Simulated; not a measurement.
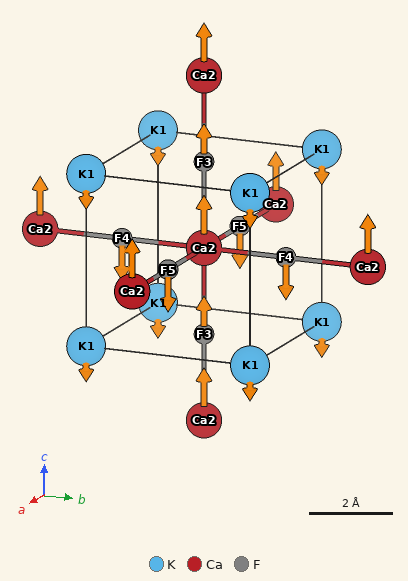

One vibrational mode of a crystal of KCaF3 (a generated structure) at a fixed volume at the zone centre. The orange arrows give the relative displacements of the atoms. Style: ball-and-stick. Shown: the cell of the calculation, slightly off an axis. Only the shorter bonds are drawn.

All numbers below come from DFT PBEsol, scalar-relativistic, plane waves, PAW. (plane-wave cutoff 420 eV; k-point mesh 6 × 6 × 6; occupations fixed; no spin polarisation)

Frequencies are those without the non-analytic (LO–TO) term.

**Give the symmetry, activity and frequency of this mode.**

This is the T₁u mode (triply degenerate; one member of the set is drawn) at 173 cm⁻¹, optical level 3 of 4, counted from below (1 lower level is imaginary, so the structure is unstable), infrared-active by symmetry. All motion is along c; it mainly bends the F–K, Ca–F bonds; the kinetic energy is shared as F 45 %, Ca 43 %, K 12 %. Its infrared intensity is 3 (D/Å)²/amu for the set.

The PBEsol phonon run behind this needed 3.5 min of wall time on one thread of Intel Xeon at 2.5 GHz (Skylake/Cascade Lake), with a peak memory of 0.89 GiB. The host was shared, so the time is rough. The program was a development build.
